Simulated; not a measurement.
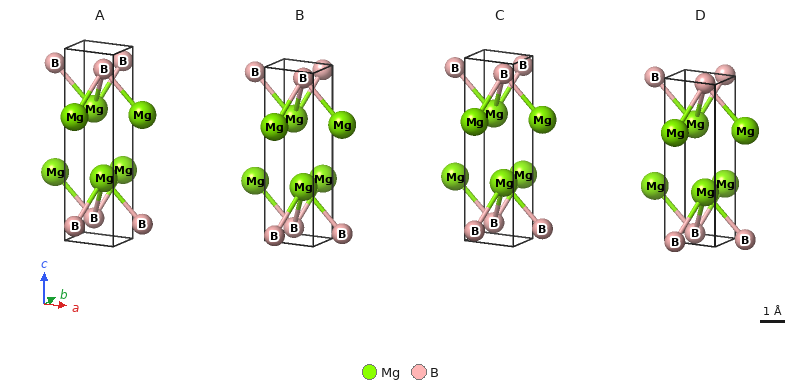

4 geometries from one relaxation of solid MgB (a generated structure, set up in P-3m1) (coarse preliminary run), in shuffled order. The picture is a ball-and-stick view of the cell of the calculation, seen slightly off an axis.

Method: DFT PBE, scalar-relativistic, plane waves, PAW. (plane-wave cutoff 420 eV; k-point mesh 6 × 6 × 2; occupations gaussian; smearing width 0.1 eV; no spin polarisation; cell and atoms relaxed; force threshold 0.04 eV/Å; at most 70 steps)

**Order the frames from highest to lowest energy.**

A, C, B, D. They are steps 0, 1, 2, 9, at +936 meV per atom, +596 meV per atom, +286 meV per atom relative to the last. The largest moves relative to the cell, 0.53 Å, are those of B atoms. By element the largest moves are B 0.53 Å, Mg 0.18 Å. The drawn cell changes as follows: a = b 2.940 → 3.048 Å (+3.6 %), c 8.129 → 6.873 Å (−15.5 %); the volume changes by −9.2 %. Among the contacts that change: B–Mg 3.503 → 2.258 Å, B–B 2.345 → 1.787 Å, B–Mg 2.537 → 2.623 Å. New near contacts form, among them: B–B (2.34 → 1.79 Å), B–Mg (3.50 → 2.26 Å). The space group stays P-3m1 (No. 164). After 7 accepted moves (9 points after the start) the energy has fallen by 936 meV per atom. Largest force component: 2.6 eV/Å at the start, 0.0046 eV/Å at the end. The pressure goes from −8.52 to 0.06 GPa. The line search rejected the trial step at point 4 of the run, counted from 0. At 1 point the geometry stayed and the basis and grid were re-selected for the new cell (energy shift of 0.1 meV per atom at most each time).

Limits of the set-up: the k-point mesh may be coarse for a cell with partly filled bands.

Cost: the PBE cell relaxation behind this (4 atoms in its input) needed 14 s (wall time) on one thread of Intel Xeon at 2.7 GHz, with a peak memory of 0.33 GiB. Command: `dft run input.yaml --threads 1 --pin off --max-ram 2560MiB --backend cpu --events-out ev --progress --plain --runs-dir out`. The host was shared, so the time is rough. The program was a development build.
